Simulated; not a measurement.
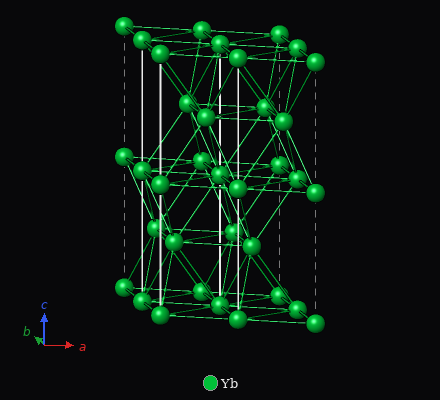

Yb (P6_3/mmc, No. 194): the geometry relaxed at fixed volume with the program, DFT PBE, spin-orbit coupling, plane waves, PAW; the starting structure was generated, so it need not be a known form of this composition.

```
Yb
1.0
     3.63978    0.00000    0.00000
    -1.81989    3.15215    0.00000
     0.00000    0.00000   11.89855
Yb
4
Direct
  0.00000 0.00000 0.00000
  0.00000 0.00000 0.50000
  0.33333 0.66667 0.25000
  0.66667 0.33333 0.75000
```

Q: What will a dark-field STEM-like image along [001] show? Simulated incoherent Z contrast: every atom adds Z^1.6 spread by a probe of 0.98 Å full width; channelling and multiple scattering are left out. The probe carries 15 % of its weight in a tail 2.5 times as wide. The display is stretched by a gamma of 0.65; percentages refer to the linear signal. Shot noise was added.

A: The columns repeat on a hexagonal net with a repeat of 3.64 Å (plane group p6mm). The brightest columns hold 2 Yb per repeat; in falling brightness follow 1 Yb (about 50 %). Brightness is counted from the darkest point of the image. The shortest distance between visible columns is 2.10 Å in projection. Along the beam the structure repeats every 11.90 Å (by the cell; the image doesn't show it).

```csv
column,atoms along the beam per repeat,peak brightness
Yb,2 Yb,100 %
Yb,1 Yb,50 %
```

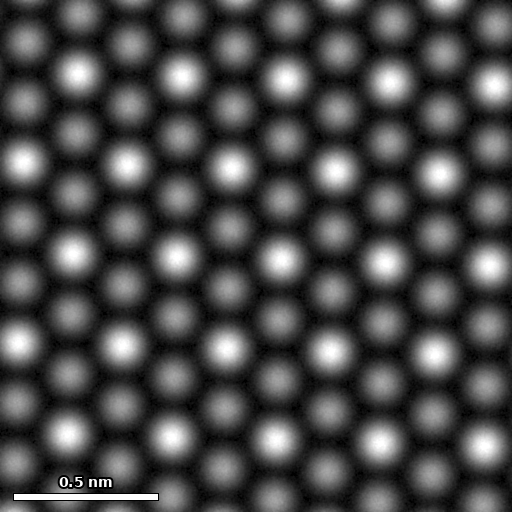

The simulated image.

Time and hardware: the PBE fixed-volume relaxation with spin-orbit coupling behind this (4 atoms in its input) took 3.1 min of wall time on 4 threads (processor not recorded). The program was a development build.
